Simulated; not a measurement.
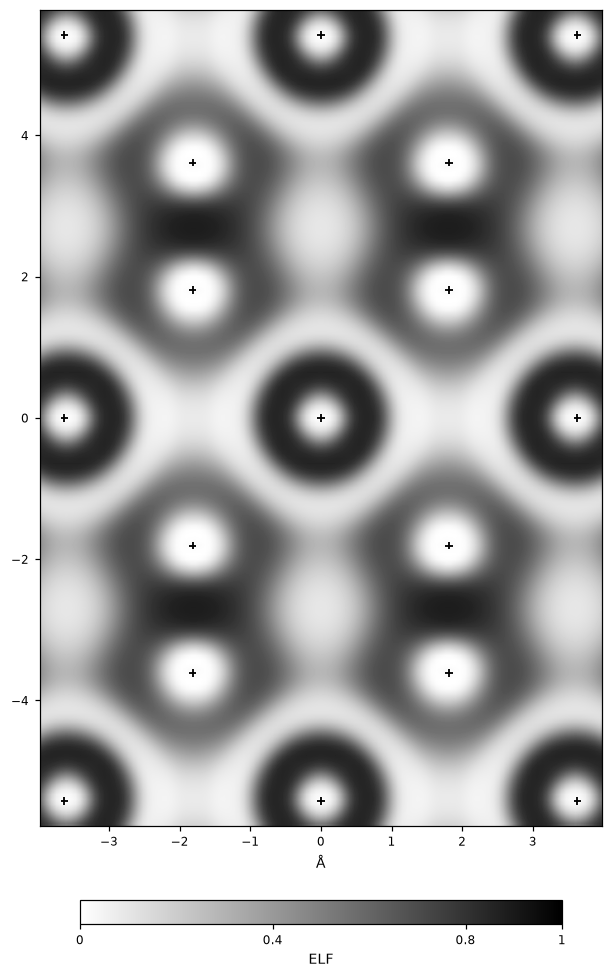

The electron localisation function on a plane through atoms (crosses mark nuclei in the plane).

These are results of DFT PBE, scalar-relativistic, plane waves, PAW; 4f electrons in the core of a trivalent norm-conserving potential, not measurements.

Candidates:
A. NdTe2, a = 4.14 Å, b = 4.14 Å, c = 6.66 Å, α = 90.00°, β = 90.00°, γ = 90.00°. Space group P4/mmm; a generated structure, not necessarily the stable one; changed on purpose from its base cell (volume × 1.06, shape and atoms relaxed); computed without spin polarisation; no Hubbard U on the f states and no spin–orbit coupling.
B. ErB2, a = 3.13 Å, b = 3.13 Å, c = 3.63 Å, α = 90.00°, β = 90.00°, γ = 120.00°. Space group P6/mmm; a generated structure, not necessarily the stable one; changed on purpose from its base cell (volume × 0.88, shape and atoms relaxed); computed pressure about 28 GPa in this cell; computed without spin polarisation; no Hubbard U on the f states and no spin–orbit coupling.

### Which system is this?

Candidate B: ErB2 on the (110) plane of the conventional cell, which holds Er and B. B–B (1.81 Å): the ELF peaks at about 0.90 between the atoms. Er–B (2.56 Å): the ELF peaks at about 0.60 in the valence shell of B, 0.8 Å from its nucleus, and is about 0.15 at the midpoint.

Run times: of two timed runs behind this (PBE fixed-volume relaxation; inputs of 3 atoms), the shorter took 18 s of wall time and the longer 89 s, on one thread of Arm Neoverse V2. Launch command: `dft run input.yaml --threads 1 --pin off --max-ram 2816MiB --backend cpu --events-out ev --progress --plain --runs-dir out`. The hosts were shared, and the program was a development build.
